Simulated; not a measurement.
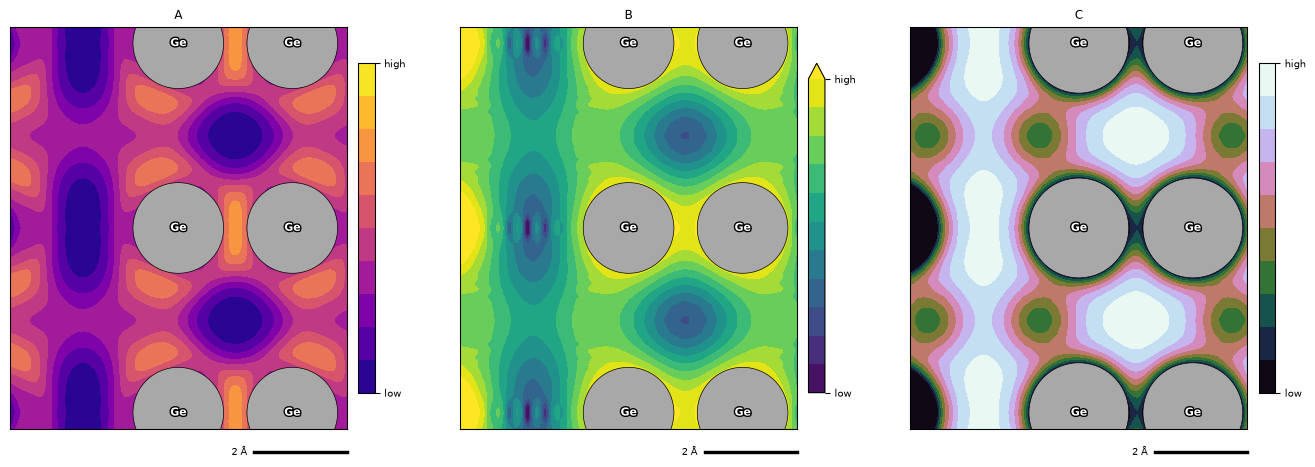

Ge: 3 fields on the (11̄0) plane of the conventional cell, with unlabelled colour scales. Grey discs cover the atomic cores.

Space group P6₃/mmc; started from the lonsdaleite (2H) prototype, which need not be the ambient phase; computed pressure about 3 GPa in this cell.

Method: DFT, PBE with spin-orbit coupling, plane waves, PAW.

Which field does each panel show? The fields are: electron localisation function, electrostatic potential energy of an electron and valence pseudo-density.

Panel A: electron localisation function. Panel B: valence pseudo-density. Panel C: electrostatic potential energy of an electron (low next to the atoms, rising into the space between them). From the grid: Ge–Ge (2.47 Å): the density is about 0.5 e/Å³ at the midpoint; the ELF peaks at about 0.80 between the atoms, as expected for a shared electron pair.

The run behind this (4 atoms in its input) took 43 s of wall time on 2 threads of Arm Neoverse V2, with a peak memory of 0.82 GiB. The host was shared with other jobs. The program was a development build.
